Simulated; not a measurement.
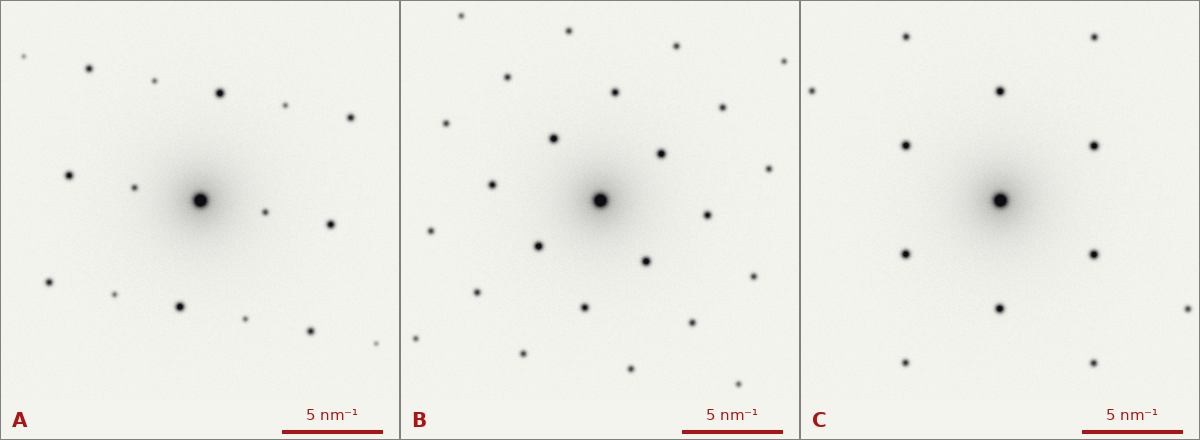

The patterns are kinematic simulations for 300 kV electrons (no multiple scattering; isotropic B = 0.5 Å²).

All three come from TaAs, space group Fm-3m (No. 225), a = 5.21 Å. Structure: the input geometry of an electronic-structure calculation (not necessarily at equilibrium); the starting structure was generated, so it need not be a known form of this composition.

Question: Assign the zone axes [001], [111], [211] to A, B and C.

Answer: A is [211]: rectangular net of -1 1 1 at d = 3.01 Å and 0 -2 2 at d = 1.84 Å, at 90.0°. B is [001]: square net of 2 0 0 at d = 2.60 Å and 0 2 0 at d = 2.60 Å, at 90.0°. C is [111]: hexagonal net of -2 2 0 at d = 1.84 Å and -2 0 2 at d = 1.84 Å, at 60.0°.

Run time: the PBEsol single point behind this (2 atoms in its input) took 0.8 s of wall time on 4 threads (processor not recorded). The program was a development build.
